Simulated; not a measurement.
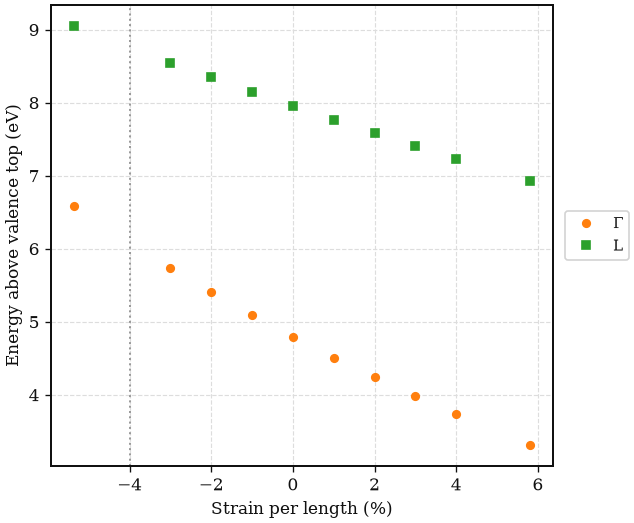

Lowest conduction level at each named k point, counted from the valence-band top at Γ. The names follow the standardised cell of this lattice; in reduced coordinates of the cell that was run, L is (0.5, 0.5, 0.5). One run is left out (dotted line).

System: rocksalt MgO, space group Fm-3m (No. 225), 2 atoms in the primitive cell, relaxed with r2SCAN; unstrained, cubic a = 4.204 Å. All lengths are scaled by the strain listed; symmetry fixes the atoms. Points keep the names and reduced coordinates of the unstrained primitive cell. PBE, built-in PAW set, no spin polarisation, no spin-orbit coupling, 10×10×10 k mesh, 420 eV cutoff.

```csv
strain,Γ (eV),L (eV)
−5.36 %,6.58,9.05
−3 %,5.74,8.55
−2 %,5.41,8.35
−1 %,5.10,8.15
0 %,4.80,7.95
+1 %,4.51,7.76
+2 %,4.24,7.58
+3 %,3.98,7.40
+4 %,3.73,7.23
+5.8 %,3.31,6.93
```

> Fill in the row for −4 %.

Fits through the other points give 6.09 eV at Γ and 8.76 eV at L (parabolas). The run itself gives 6.09 and 8.76 eV, within 0.01 eV of the estimates.

> How fast do the levels move with strain?

Straight lines through the points have slopes of −293 at Γ and −190 at L (meV for each 1 % of strain). The points bend away from straight lines by up to 0.14 eV, so these are means over the range.

> Which of these conduction levels is lowest, and does that change?

The lowest is the one at Γ, over the whole range, so among these points the gap stays direct.

LDA, GGA and most meta-GGA functionals understate gaps. X is left out: the lowest level there has a kink along the series, as when two levels cross.

Run times: 11 timed runs behind this (PBE single point; inputs of 2 atoms) needed 0.32 to 0.66 s of wall time each (median 0.48 s), on 2 to 4 threads of AMD EPYC 7R13 (Zen 3) or Intel Xeon Platinum 8488C (Sapphire Rapids), where recorded. Launch command of the longest: `dft run input.yaml --threads 2 --pin off --max-ram 20275MiB --backend cpu --events-out ev --progress --plain --runs-dir out`. Some hosts were shared with other jobs. The program was a development build.
